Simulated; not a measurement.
Single-point calculation of ZrS

ZrS (Fm-3m, 2 atoms in the cell), computed with DFT, PBE, plane waves, PAW, spin-polarised.

The structure was built on a prototype by a generator; it need not be a known phase. Some settings of this run were made unusual or wrong on purpose. Figures and captions count atoms from 1; the log counts them from 0 in places.

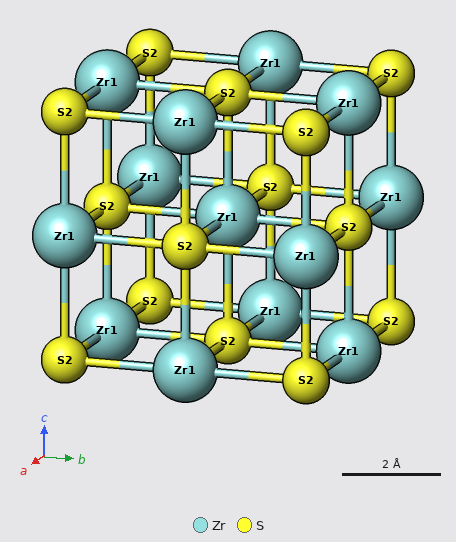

*The structure as given in the input (ball-and-stick view of the cell 4 times as large as that of the calculation, set on its symmetry axes, seen slightly off an axis; atoms are numbered from 1 in the order of the input). An atom can appear more than once, as a periodic image.*

Input:
```yaml
crystal:
  lattice:
    - [0.0, 2.6250004535, 2.6250004535]
    - [2.6250004535, 0.0, 2.6250004535]
    - [2.6250004535, 2.6250004535, 0.0]
  atoms:
    - { symbol: Zr, position: [0.5, 0.5, 0.5] }
    - { symbol: S, position: [0.0, 0.0, 0.0] }
basis:
  ecutwfc: 420
  ecutrho_ratio: 4
kpoints:
  mp_grid: { grid: [8, 8, 8] }
hamiltonian:
  xc: pbe
scf:
  occupations: { method: gaussian, width: 0.05 }
  max_iter: 100
output:
  forces: true
  stress: true
magnetization:
  spin_polarized: true
  initial_magnetization: 15
```

Command:
```bash
dft run input.yaml --threads 4 --pin off --max-ram 8192MiB --backend cpu --events-out ev --progress --plain --runs-dir out
```

Log:
```
Warning: where an SCF of this run starts from atoms to list the orders of its open shells, Zr (site 0, from 0) starts with 2.00 μB on its 4d shell, in the place of the 7.50 μB that the deck gives it: its open shells can hold no more by Hund's first rule. To start from spheres of the given moment, type scf.initial_density.shell_occupations: []
Warning: where an SCF of this run starts from atoms to list the orders of its open shells, S (site 1, from 0) starts with 2.00 μB on its 3p shell, in the place of the 7.50 μB that the deck gives it: its open shells can hold no more by Hund's first rule. To start from spheres of the given moment, type scf.initial_density.shell_occupations: []
Engine: dft, aarch64-unknown-linux-gnu
Pseudopotentials: kind: paw
Pseudopotential: Zr, paw, valence charge 12, recommended cutoff 420 eV (normal), Zr.paw
Pseudopotential: S, paw, valence charge 6, recommended cutoff 420 eV (normal), S.paw
Functional definition: PBE
  parameter kappa = 0.804
  parameter beta = 0.06672455060314922
  exchange = pbe_x(kappa = kappa, mu = beta*pi^2/3)
  correlation = pbe_c(beta = beta)
Crystal: 2 atoms, lattice volume = 36.176 Å³
Basis set: ecut = 420 eV, 725 PW (Γ), exchange–correlation on 50×50×50 points (8 copies of the dense FFT grid, shifted against one another)
Bands: 21, of which v1, the nominal top of the filled ones, is band 9 counted from 1 (8 counted from 0)
Symmetry: 48 space group operations
Space group: Fm-3m (ITA 225), of the structure as read, at distance tolerance 3.3e-5 Å
Magnetic group: BNS 225.116 (UNI 1618), of the structure as read, at distance tolerance 3.3e-5 Å
k-points: 29 of 512
Non-local potential: Zr, projectors of the file, l = 0: 3, l = 1: 2, l = 2: 2, l = 3: 2
Non-local potential: S, projectors of the file, l = 0: 2, l = 1: 2, l = 2: 2
PAW form: soft (Blöchl's): semilocal exchange-correlation on the pseudo side does not see the compensation charge
PAW one-centre angular grid: Zr, 590 points (default); XC on 64 Gauss nodes
PAW one-centre angular grid: S, 110 points (default); XC on 64 Gauss nodes
Initial density: superposition of atomic densities (chi_scale 0.1, normalization cell, long waves kept (reshape's long-wave potential 0.00 eV rms))
Starting moments: Σ|m| = 15 μB on 2 of 2 sites
Initial wavefunctions: pseudopotential atomic-orbital guess
Functional: x = pbe(κ = 0.804, μ = 0.2195149727645171), c = pbe(β = 0.06672455060314922)
SCF iter   1: F=—  HF=-4953.348147 eV  |F-HF|=—  |Δ(HF+E_count)|=         —  Δρ=2.43e-1 (↑1.89e-1 ↓2.43e-1)  dr2=4.12e0  dr2_m=1.49e1  M=15.000 μB ∫|m|=15.000 μB  β_m=0.30  ethr=3.10e-3  ⟨swp⟩=5.9  Hψ=6059  notcnv=0
Mixer restart at iter 1: flushing history
preconditioner: auto → Kerker (q_TF=auto, 2.429 Å⁻¹)  [metal: Δε(μ)=0.001 eV  Ē_g=n/a eV  σ=0.050 eV  W_gap=0.01  n_scr=14 (ndim 8)  ℏωp=20.9 eV  f_vac=0.000  D(μ)=9.18/eV (n_scr^D=180)]
spin=Collinear: Kerker preconditioning applied to the charge; magnetization (m = ρ↑ − ρ↓) channel mixes plain (no charge-response kernel on spin).
SCF iter   2: F=—  HF=-5086.865643 eV  |F-HF|=—  |Δ(HF+E_count)|=         —  Δρ=1.17e-1 (↑1.00e-1 ↓1.17e-1)  dr2=1.17e0  dr2_m=3.71e0  M=1.452 μB ∫|m|=1.459 μB  β_m=0.30  ethr=3.10e-3  ⟨swp⟩=2.9  Hψ=2734  notcnv=0  defer=73
Mixer restart at iter 2: flushing history
SCF iter   3: F=—  HF=-5087.290008 eV  |F-HF|=—  |Δ(HF+E_count)|=   4.24e-1  Δρ=8.56e-2 (↑7.36e-2 ↓8.56e-2)  dr2=4.25e-1  dr2_m=2.03e0  M=1.189 μB ∫|m|=1.191 μB  β_m=0.65  ethr=3.10e-3  ⟨swp⟩=2.0  Hψ=1811  notcnv=0  defer=71
SCF iter   4: F=—  HF=-5088.627459 eV  |F-HF|=—  |Δ(HF+E_count)|=    1.34e0  Δρ=1.49e-2 (↑1.49e-2 ↓1.15e-2)  dr2=9.14e-2  dr2_m=4.67e-2  M=0.162 μB ∫|m|=0.188 μB  β_m=0.82  ethr=2.36e-3  ⟨swp⟩=2.6  Hψ=2404  notcnv=0  defer=93
SCF iter   5: F=—  HF=-5088.669724 eV  |F-HF|=—  |Δ(HF+E_count)|=   4.23e-2  Δρ=3.96e-3 (↑3.96e-3 ↓3.66e-3)  dr2=4.21e-3  dr2_m=3.83e-3  M=-0.034 μB ∫|m|=0.034 μB  β_m=0.85  ethr=5.08e-4  ⟨swp⟩=2.9  Hψ=2499  notcnv=0  defer=120
SCF iter   6: F=—  HF=-5088.677128 eV  |F-HF|=—  |Δ(HF+E_count)|=   7.40e-3  Δρ=8.04e-4 (↑6.12e-4 ↓8.04e-4)  dr2=3.77e-4  dr2_m=3.34e-5  M=0.004 μB ∫|m|=0.005 μB  β_m=0.93  ethr=2.34e-5  ⟨swp⟩=1.0  Hψ=1410  notcnv=0  defer=120
SCF iter   7: F=—  HF=-5088.678238 eV  |F-HF|=—  |Δ(HF+E_count)|=   1.11e-3  Δρ=2.93e-4 (↑2.93e-4 ↓2.34e-4)  dr2=1.07e-4  dr2_m=4.79e-6  M=-0.000 μB ∫|m|=0.000 μB  β_m=0.96  ethr=2.09e-6  ⟨swp⟩=1.9  Hψ=1597  notcnv=0  defer=120
SCF iter   8: F=—  HF=-5088.678301 eV  |F-HF|=—  |Δ(HF+E_count)|=   6.28e-5  Δρ=6.18e-5 (↑6.18e-5 ↓3.15e-5)  dr2=3.11e-6  dr2_m=3.27e-7  M=0.001 μB ∫|m|=0.001 μB  β_m=0.98  ethr=5.93e-7  ⟨swp⟩=2.2  Hψ=1545  notcnv=0  defer=120
SCF iter   9: F=—  HF=-5088.678313 eV  |F-HF|=—  |Δ(HF+E_count)|=   1.13e-5  Δρ=1.60e-5 (↑1.60e-5 ↓1.40e-5)  dr2=3.19e-7  dr2_m=2.65e-8  M=0.000 μB ∫|m|=0.000 μB  β_m=0.99  ethr=1.73e-8  ⟨swp⟩=2.0  Hψ=1513  notcnv=0  defer=120
SCF iter  10: F=—  HF=-5088.678313 eV  |F-HF|=—  |Δ(HF+E_count)|=   1.15e-7  Δρ=2.83e-6 (↑2.83e-6 ↓1.36e-6)  dr2=5.82e-9  dr2_m=7.05e-10  M=-0.000 μB ∫|m|=0.000 μB  β_m=1.00  ethr=1.77e-9  ⟨swp⟩=2.1  Hψ=1520  notcnv=0  defer=120
SCF iter  11: F=—  HF=-5088.678313 eV  |F-HF|=—  |Δ(HF+E_count)|=   3.76e-9  Δρ=8.10e-7 (↑8.10e-7 ↓3.31e-7)  dr2=7.16e-10  dr2_m=3.66e-11  M=-0.000 μB ∫|m|=0.000 μB  β_m=1.00  ethr=3.23e-11  ⟨swp⟩=2.5  Hψ=1716  notcnv=0  defer=120
SCF iter  12: F=-5088.678313 eV  HF=-5088.678313 eV  |F-HF|=1.82e-12  |Δ(HF+E_count)|=  6.73e-11  Δρ=2.94e-8 (↑2.79e-8 ↓2.94e-8)  dr2=5.35e-13  dr2_m=4.52e-14  M=-0.000 μB ∫|m|=0.000 μB  ethr=3.98e-12  ⟨swp⟩=1.0  Hψ=3026  notcnv=0
SCF 1 converged in 12 iterations: F = -5088.678313 eV  dr2 = 5.35e-13
  greatest PAW one-centre occupation: 0.996 electrons in one spin orbital (limit 2), on the Zr atom at site 0 (counted from 0), in its partial waves of l = 0
```

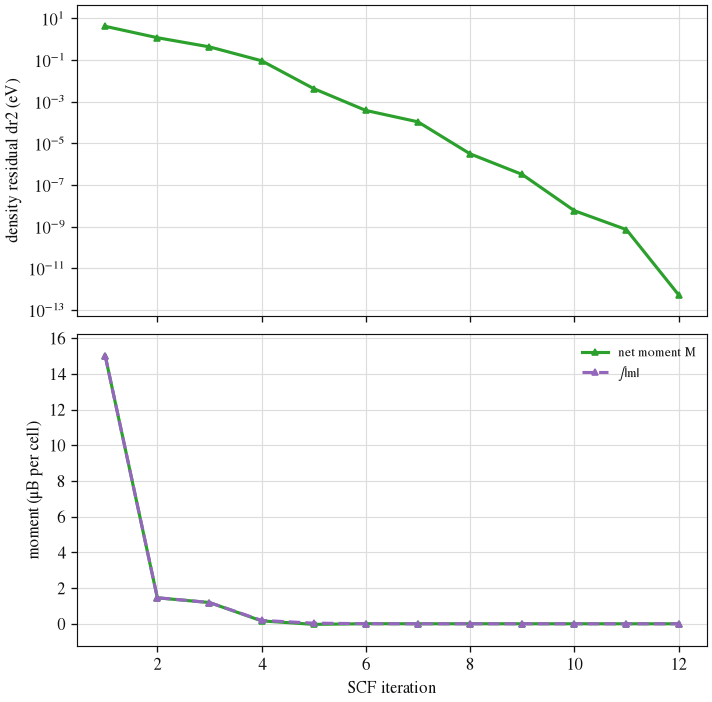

*Convergence of the self-consistent field: density residual dr2 and magnetic moment against the SCF iteration.*

The residual falls at every step. The net moment goes from 15.0 to 0.0 μB per cell, and ∫|m| falls to zero.

```
WARN: the starting moments were not kept: the SCF closed with an absolute magnetisation of 3.8e-7 μB, where they sum to 15 μB in size (2 sites). That is at most 0.1 of that sum. Measured as dr2_m measures the in/out step, that magnetisation stands 1.5e-14 eV from none, at or under the dr2_threshold of 1.0e-7 eV: it is no larger than a step whose dr2_m would equal this threshold. The system may hold no moment; this SCF shows only that its start led to no more than that. To try another start: raise the starting moments (crystal.atoms[].spin, magnetization.per_species, magnetization.initial_magnetization, or on a non-collinear deck that types none of these the spinor_matrix: blocks that start its atoms; where the total moment is fixed, keep their sum and leave initial_magnetization as it is; typed ones take the place of any that the run laid by itself, positive ones on a crystal's lanthanoids without a Hubbard term where scf.initial_density.shell_occupations: [] is typed) or, if the notice of its spin-set hold's release reads "site moments contracting" or "site moments show no strong build", lengthen the hold (scf.mixing.spin_hold: { on: { confirm: 4 } }). Each may lead to a state that holds a moment. A second SCF, from the converged charge density, with the starting moments and any scf.initial_density.shell_occupations laid on it anew, would have followed, and was not run: the deck does not ask for one (magnetization.retry_lost_moments is false, the default). To let it run, set magnetization.retry_lost_moments: true and run the deck again, where that key's refused combinations let it; where memory then withholds it, that run's warning says so.
SCF converged after 12 iterations
Magnetization: -0.0000 μB (9.0000 up, 9.0000 down)
Absolute magnetization: 0.0000 μB (∫|ρ↑−ρ↓|, with the PAW one-centre terms)
Spin contamination: 0.0000 ħ² per cell (⟨S²⟩ above its minimum at these occupations)
Per-site moments (μB) at R_I (Å): [(-1.707484264807329e-7, 1.0828126870687502), (1.2562300048474845e-8, 1.0828126870687502)]
Free energy (F): -5088.678313 eV
Harris-Foulkes:  -5088.678313 eV  (|F-HF|=1.82e-12)
Internal energy: -5088.676605 eV  (E = F + TS)
E sigma→0 (E₀):  -5088.677459 eV
Entropy (-TS):   -0.001707 eV (-0.854 meV/atom)
Fermi energy:    14.682566 eV
--- Per-component energies (eV) ---
  E_band       = -72.319145
  E_kinetic    = 444.411196
  E_local      = -699.338663  (includes V_loc(G=0)·N_el)
  E_nonlocal   = 107.781492
  E_hartree    = 220.737185
  E_xc         = -260.864131
  E_vxc        = -281.354169  (∫ρ·V_xc dr)
  E_paw        = -3554.424478  (= ΣΔE_a)
  E_vpaw       = -85.293395  (= ΣTr[D̂ρ^β])
  E_aug_tail   = 0.000026  (compensation charges beyond the density's cutoff)
  E_ewald      = -1346.979234
  E_smearing   = -0.001707  (= −TS)
  E_closure    = 0.000000  (closes the sum)
  Σ components = -5088.678313   (vs F -5088.678313, Δ=0.00e0)
--- Forces (eV/Å), atoms counted from 1 ---
  atom   1  Zr     0.00000000     0.00000000    -0.00000000
  atom   2  S     -0.00000000     0.00000000     0.00000000
  max |Σ_I F_I| component: 3.54e-29 eV/Å
--- Stress (GPa, compression-positive) ---
       -1.777116       0.000000       0.000000
        0.000000      -1.777116      -0.000000
        0.000000      -0.000000      -1.777116
  P = ⅓ Tr σ = -1.7771 GPa (-17.771 kbar)
```

What the run reported:

- outcome: converged
- space group (tolerance 0.01 Å): Fm-3m (225)
- electrons treated: 18
- free energy: −5088.6783 eV
- Fermi energy: 14.683 eV
- net moment of the cell: 0.00 μB
- integrated absolute moment: 0.00 μB
- pressure: −1.78 GPa
- largest force (length of the vector): under 0.001 eV/Å
- hardware: 4 threads of Arm Neoverse V1, 24 GiB of memory available, shared host
- wall time: 1.2 s (CPU time 4.1 s)
- peak memory: 0.32 GiB

Remarks:

A setting was made wrong on purpose: a spin that needn't suit the system (`magnetization`). It hardly changed the energy here: the run converged to that of the sound run within 1 meV per atom. Warnings of the run: starting moments were lost or changed.
